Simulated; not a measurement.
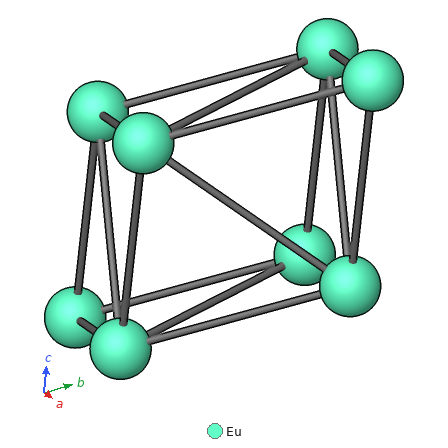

System: Eu, space group Fm-3m (No. 225). The picture shows the cell.

Structure:
```
CELL_PARAMETERS angstrom
0.00000 2.77070 2.77070
2.77070 0.00000 2.77070
2.77070 2.77070 0.00000
ATOMIC_POSITIONS crystal
Eu 0.00000 0.00000 0.00000
```

Input of one of the runs behind the figure:
```
crystal:
  lattice:
    - [0.0, 2.7707015101, 2.7707015101]
    - [2.7707015101, 0.0, 2.7707015101]
    - [2.7707015101, 2.7707015101, 0.0]
  atoms:
    - { symbol: Eu, position: [0.0, 0.0, 0.0] }
basis:
  ecutwfc: 600
  ecutrho_ratio: 5
kpoints:
  mp_grid: { grid: [14, 14, 14] }
hamiltonian:
  xc: r2scan
scf:
  occupations: { method: gaussian, width: 0.05 }
output:
  forces: true
  stress: true
  eigenvalues: true
```

Calculation: plane-wave density functional theory, PAW datasets, Gaussian smearing 0.05 eV: magnetic starts at the geometry given; energies counted from the first row's state on a like mesh; signs (u up, d down) over the magnetic atoms in order. Level: r2SCAN, collinear spin.

- PAW set: soft_2
- wave cutoff: 600 eV
- k mesh of first row: 14×14×14

What does the calculation give for the energy relative to the first start of each magnetic start? The cases: ferromagnetic (signs u); no spin polarisation.

Among these starts the lowest is ferromagnetic (signs u); no spin polarisation is 7766 meV/atom higher. The largest moment, in μB, is 7.344 for ferromagnetic (signs u) and 0.000 for no spin polarisation. The pressure, in GPa, is 0.00 for ferromagnetic (signs u) and −3.03 for no spin polarisation.

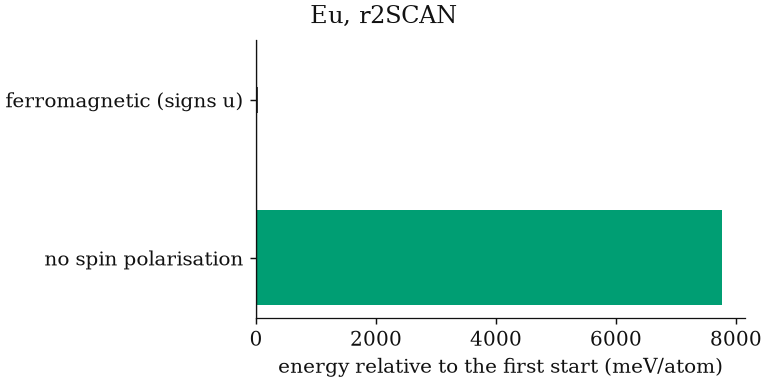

Of two of the runs behind this (r2SCAN single point), the shorter took 52 s of wall time and the longer 2.5 min, on 2 threads (processor not recorded). The program was a development build.
